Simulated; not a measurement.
Al$_{2}$Ga$_{3}$N$_{5}$: single-point calculation

Al$_{2}$Ga$_{3}$N$_{5}$ (10 atoms in the cell), computed with DFT PBE, scalar-relativistic, plane waves, PAW, no spin polarisation.

The structure was made by a generator, so it may or may not be a known phase. Figures and captions count atoms from 1; the log counts them from 0 in places.

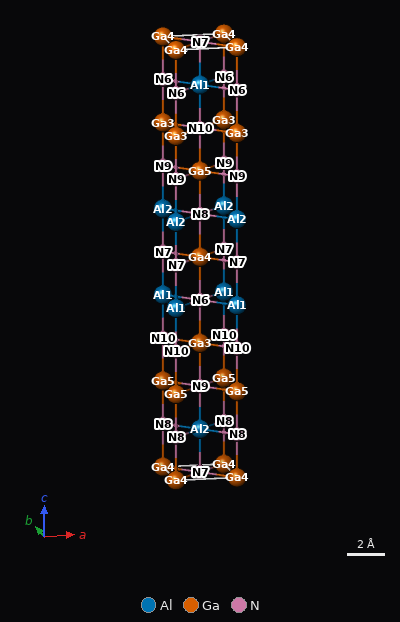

*The structure as given in the input (ball-and-stick view of the cell 2 times as large as that of the calculation, set on its symmetry axes, seen slightly off an axis; atoms are numbered from 1 in the order of the input). An atom can appear more than once, as a periodic image.*

Near neighbours in the periodic cell (some may lie outside the picture): Al has 6 N at 2.40 Å; Ga has 6 N at 2.40 Å; N has 4 Al at 2.40 Å and 2 Ga at 2.40 Å; N has 2 Al at 2.40 Å and 4 Ga at 2.40 Å; N has 1 Al at 2.40 Å and 5 Ga at 2.40 Å.

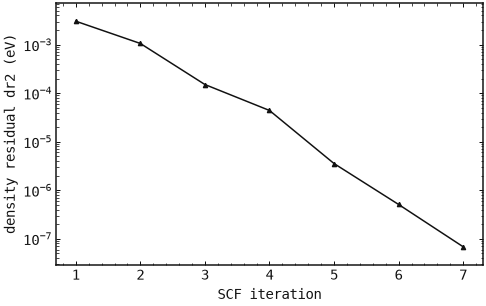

*Convergence of the self-consistent field: density residual dr2 against the SCF iteration.*

The residual falls at every step.

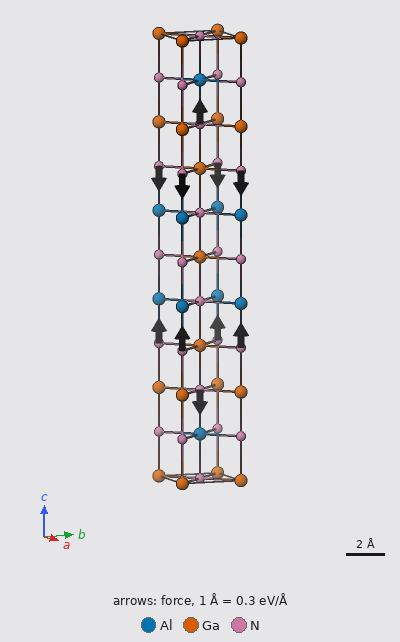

*Forces on the atoms as black arrows (ball-and-stick view of the cell 2 times as large as that of the calculation, set on its symmetry axes, seen slightly off an axis); the smallest are left out.*

The largest act on N9, N10 (0.42 eV/Å). Atoms are counted from 1 in the order of the input and aren't labelled in the picture. The geometry is not a stationary point of this energy.

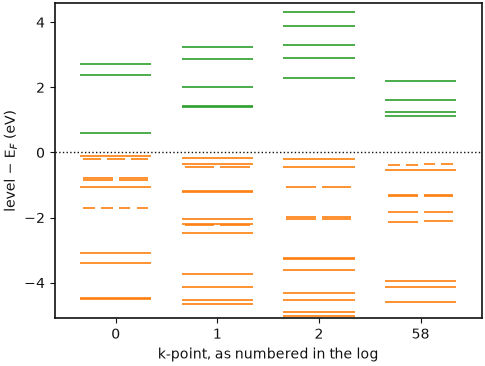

*Kohn–Sham levels near the Fermi level (dotted) at the few k-points that the log prints; levels within 0.02 eV of each other stand side by side.*

The system is metallic on the full mesh.

These pictures come from the run below.

### The input
```yaml
crystal:
  lattice:
    - [-1.69734996, 1.69734996, 12.00207664]
    - [1.69734996, -1.69734996, 12.00207664]
    - [1.69734996, 1.69734996, -12.00207664]
  atoms:
    - { symbol: Al, position: [0.4, 0.4, 0.0] }
    - { symbol: Al, position: [0.6, 0.6, 0.0] }
    - { symbol: Ga, position: [0.8, 0.8, 0.0] }
    - { symbol: Ga, position: [0.0, 0.0, 0.0] }
    - { symbol: Ga, position: [0.2, 0.2, 0.0] }
    - { symbol: "N", position: [0.9, 0.9, 0.0] }
    - { symbol: "N", position: [0.5, 0.5, 0.0] }
    - { symbol: "N", position: [0.1, 0.1, 0.0] }
    - { symbol: "N", position: [0.7, 0.7, 0.0] }
    - { symbol: "N", position: [0.3, 0.3, 0.0] }
basis:
  ecutwfc: 420
kpoints:
  mp_grid: { grid: [8, 8, 8] }
hamiltonian:
  xc: pbe
scf:
  occupations: { method: gaussian, width: 0.1 }
  lower_state_search: "off"
output:
  forces: true
  stress: true
  eigenvalues: true
```

Command:
```bash
dft run input.yaml --threads 4 --pin off --max-ram 8192MiB --backend cpu --events-out ev --progress --plain --runs-dir out
```

### Output
```
basis.fft_grid_basis auto: the FFT boxes are laid along the combinations [[1, 0, 1], [0, 1, 1], [0, 0, 1]] of the cell's own vectors, 3.395, 3.395 and 12.240 Å long. The dense box has 24×24×90 points. Along the cell's own vectors, as sized, it would have 90×90×90, 14.06 times as many. Of the 16 symmetry operations that the crystal satisfies within crystal.symmetry.tolerance (time reversal apart; of a slab, those that keep its plane) the dense box along the cell's own vectors carries 16, and the one as laid loses 12 of those. basis.fft_grid_basis: typed keeps the cell's own vectors: state it where this run's energies or levels are differenced outside the engine with another run's, or held beside a run that keeps those vectors.
Engine: dft, x86_64-unknown-linux-gnu
Pseudopotentials: kind: paw
Pseudopotential: Al, paw, valence charge 3, recommended cutoff 420 eV (normal), Al.paw
Pseudopotential: Ga, paw, valence charge 13, recommended cutoff 420 eV (normal), Ga.paw
Pseudopotential: N, paw, valence charge 5, recommended cutoff 420 eV (normal), N.paw
Functional definition: PBE
  parameter kappa = 0.804
  parameter beta = 0.06672455060314922
  exchange = pbe_x(kappa = kappa, mu = beta*pi^2/3)
  correlation = pbe_c(beta = beta)
Crystal: 10 atoms, lattice volume = 138.312 Å³
Basis set: ecut = 420 eV, 2681 PW (Γ), FFT grids on a1+a3, a2+a3, a3, exchange–correlation on 48×48×180 points (8 copies of the dense FFT grid, shifted against one another)
Bands: 45, of which v1, the nominal top of the filled ones, is band 35 counted from 1 (34 counted from 0)
Symmetry: 16 space group operations
Space group: I4/mmm (ITA 139), of the structure as read, at distance tolerance 5.2e-5 Å
k-points: 59 of 512
Non-local potential: Al, projectors of the file, l = 0: 2, l = 1: 2, l = 2: 1
Non-local potential: Ga, projectors of the file, l = 0: 2, l = 1: 2, l = 2: 3, l = 3: 1
Non-local potential: N, projectors of the file, l = 0: 2, l = 1: 2, l = 2: 1
PAW form: soft (Blöchl's): semilocal exchange-correlation on the pseudo side does not see the compensation charge
PAW one-centre angular grid: Al, 110 points (default); XC on 64 Gauss nodes
PAW one-centre angular grid: Ga, 590 points (default); XC on 64 Gauss nodes
PAW one-centre angular grid: N, 110 points (default); XC on 64 Gauss nodes
Initial density: superposition of atomic densities (neutral atoms: chi_scale 0, normalization atom), corrected by the library's trained network
Initial wavefunctions: pseudopotential atomic-orbital guess
Functional: x = pbe(κ = 0.804, μ = 0.2195149727645171), c = pbe(β = 0.06672455060314922)
SCF iter   1: F=—  HF=-14340.715764 eV  |F-HF|=—  |Δ(HF+E_count)|=         —  Δρ=1.26e-3  dr2=3.05e-3  ethr=1.77e-3  ⟨swp⟩=7.9  Hψ=10809  notcnv=0  defer=21
preconditioner: auto → Kerker (q_TF=auto, 2.436 Å⁻¹)  [metal: Δε(μ)=0.024 eV  Ē_g=13.448 eV  σ=0.100 eV  W_gap=0.13  n_scr=32 (ndim 8)  ℏωp=26.4 eV  f_vac=0.000  D(μ)=2.45/eV (n_scr^D=6)]
SCF iter   2: F=—  HF=-14340.714633 eV  |F-HF|=—  |Δ(HF+E_count)|=   1.13e-3  Δρ=6.57e-4  dr2=1.06e-3  ethr=4.36e-6  ⟨swp⟩=1.4  Hψ=3472  notcnv=0  defer=32
SCF iter   3: F=—  HF=-14340.714835 eV  |F-HF|=—  |Δ(HF+E_count)|=   2.03e-4  Δρ=2.14e-4  dr2=1.51e-4  ethr=1.51e-6  ⟨swp⟩=2.3  Hψ=4325  notcnv=0  defer=32
SCF iter   4: F=—  HF=-14340.714788 eV  |F-HF|=—  |Δ(HF+E_count)|=   4.66e-5  Δρ=1.22e-4  dr2=4.41e-5  ethr=2.15e-7  ⟨swp⟩=2.2  Hψ=3714  notcnv=0  defer=32
SCF iter   5: F=—  HF=-14340.714757 eV  |F-HF|=—  |Δ(HF+E_count)|=   3.18e-5  Δρ=3.99e-5  dr2=3.55e-6  ethr=6.30e-8  ⟨swp⟩=2.0  Hψ=3301  notcnv=0  defer=32
SCF iter   6: F=—  HF=-14340.714757 eV  |F-HF|=—  |Δ(HF+E_count)|=   5.04e-7  Δρ=1.47e-5  dr2=5.09e-7  ethr=5.07e-9  ⟨swp⟩=2.8  Hψ=4514  notcnv=0  defer=32
SCF iter   7: F=-14340.714757 eV  HF=-14340.714757 eV  |F-HF|=3.11e-8  |Δ(HF+E_count)|=   1.50e-8  Δρ=4.56e-6  dr2=6.83e-8  ethr=1.43e-10  ⟨swp⟩=11.3  Hψ=10869  notcnv=0
SCF 1 converged in 7 iterations: F = -14340.714757 eV  dr2 = 6.83e-8
  greatest PAW one-centre occupation: 0.996 electrons in one spin orbital (limit 2), on the Ga atom at site 4 (counted from 0), in its partial waves of l = 2
SCF converged after 7 iterations
Free energy (F): -14340.714757 eV
Harris-Foulkes:  -14340.714757 eV  (|F-HF|=3.11e-8)
Internal energy: -14340.702214 eV  (E = F + TS)
E sigma→0 (E₀):  -14340.708486 eV
Entropy (-TS):   -0.012543 eV (-1.254 meV/atom)
Fermi energy:    6.614399 eV
--- Per-component energies (eV) ---
  E_band       = -164.162100
  E_kinetic    = 988.422635
  E_local      = -7546.351142  (includes V_loc(G=0)·N_el)
  E_nonlocal   = 1529.983101
  E_hartree    = 3404.815292
  E_xc         = -565.496956
  E_vxc        = -585.941597  (∫ρ·V_xc dr)
  E_paw        = -7547.773452  (= ΣΔE_a)
  E_vpaw       = -1359.897088  (= ΣTr[D̂ρ^β])
  E_aug_tail   = -0.000176  (compensation charges beyond the density's cutoff)
  E_ewald      = -4604.301517
  E_smearing   = -0.012543  (= −TS)
  E_closure    = -0.000000  (closes the sum)
  Σ components = -14340.714757   (vs F -14340.714757, Δ=0.00e0)
--- Forces (eV/Å), atoms counted from 1 ---
  atom   1  Al     0.00000000    -0.00000000     0.03740282
  atom   2  Al     0.00000000     0.00000000    -0.03740282
  atom   3  Ga    -0.00000000     0.00000000    -0.03970723
  atom   4  Ga     0.00000000     0.00000000    -0.00000000
  atom   5  Ga     0.00000000     0.00000000     0.03970723
  atom   6  N      0.00000000     0.00000000    -0.01624532
  atom   7  N     -0.00000000     0.00000000    -0.00000000
  atom   8  N     -0.00000000    -0.00000000     0.01624532
  atom   9  N      0.00000000     0.00000000    -0.41849151
  atom  10  N      0.00000000     0.00000000     0.41849151
  max |Σ_I F_I| component: 1.67e-16 eV/Å
--- Stress (GPa, compression-positive) ---
      -36.026535       0.000000       0.000000
        0.000000     -36.026535       0.000000
       -0.000000      -0.000000     -35.780893
  P = ⅓ Tr σ = -35.9447 GPa (-359.447 kbar)
--- Band table (eV; the first three rows and the last of 59) ---
  k-point 0: bands = ["-7.9165", "-7.7955", "-7.6762", "-7.6232", "-7.5983", "-7.5976", "-7.5626", "-7.5626", "-7.5382", "-7.5293", "-7.5293", "-7.5194", "-7.5164", "-7.5162", "-7.5162", "-7.4791", "-6.8154", "-6.8001", "-5.4187", "-5.3159", "2.1209", "2.1576", "3.2225", "3.5322", "4.9086", "4.9086", "4.9186", "4.9186", "5.5671", "5.7775", "5.7775", "5.8309", "5.8309", "6.4241", "6.4241", "6.4252", "6.5202", "7.1974", "8.9959", "9.3358", "13.1371", "13.3889", "13.5597", "13.5876", "14.5927"]
  k-point 1: bands = ["-7.8617", "-7.7543", "-7.6361", "-7.6073", "-7.5845", "-7.5829", "-7.5787", "-7.5673", "-7.5648", "-7.5417", "-7.5383", "-7.5345", "-7.5333", "-7.5305", "-7.5175", "-7.2106", "-6.6290", "-6.6228", "-5.3812", "-5.2877", "1.9710", "2.0703", "2.4805", "2.8925", "4.1465", "4.3763", "4.3857", "4.4234", "4.5563", "5.3914", "5.4167", "6.1530", "6.1551", "6.2751", "6.4368", "7.9996", "8.0478", "8.6247", "9.4839", "9.8516", "13.1515", "13.2623", "13.6758", "13.8306", "14.0698"]
  k-point 2: bands = ["-7.8095", "-7.7255", "-7.7079", "-7.6482", "-7.5872", "-7.5862", "-7.5757", "-7.5583", "-7.5576", "-7.5527", "-7.5516", "-7.5461", "-7.5429", "-7.5429", "-7.5198", "-6.4548", "-6.1077", "-6.0407", "-5.2799", "-5.1865", "1.5981", "1.7169", "2.0785", "2.3060", "3.0147", "3.3385", "3.3588", "4.5610", "4.5791", "4.6384", "4.6445", "5.5446", "5.5470", "6.1638", "6.4221", "8.9105", "9.5254", "9.9210", "10.4998", "10.9290", "11.8166", "12.0403", "12.8095", "12.8456", "13.1589"]
  k-point 58: bands = ["-7.9179", "-7.7917", "-7.6743", "-7.6232", "-7.5983", "-7.5977", "-7.5626", "-7.5626", "-7.5382", "-7.5294", "-7.5294", "-7.5194", "-7.5164", "-7.5161", "-7.5161", "-7.3247", "-7.2920", "-6.1432", "-6.0185", "-5.0522", "2.0229", "2.4739", "2.6637", "4.4918", "4.5070", "4.7736", "4.7736", "5.2764", "5.2764", "5.3158", "5.3158", "6.0740", "6.2371", "6.2371", "6.2569", "6.2569", "7.7228", "7.8430", "8.2181", "8.8248", "13.0571", "13.3945", "13.4724", "13.5477", "14.9629"]
```

### Summary

| quantity | value |
| --- | --- |
| outcome | converged |
| space group (tolerance 0.01 Å) | I4/mmm (139) |
| electrons treated | 70 |
| free energy | −14340.7148 eV |
| Fermi energy | 6.614 eV |
| gap on the k-point mesh | none (metallic) |
| pressure | −35.94 GPa |
| largest force (length of the vector) | 0.418 eV/Å |
| hardware | 4 threads of Intel Xeon @ 2.50GHz (Skylake/Cascade Lake), 189 GiB of memory available, shared host |
| wall time | 13 s (CPU time 49 s) |
| peak memory | 0.67 GiB |

### Remarks

The cell is under a tension of 36 GPa at this level, so it is not at its volume of zero pressure.
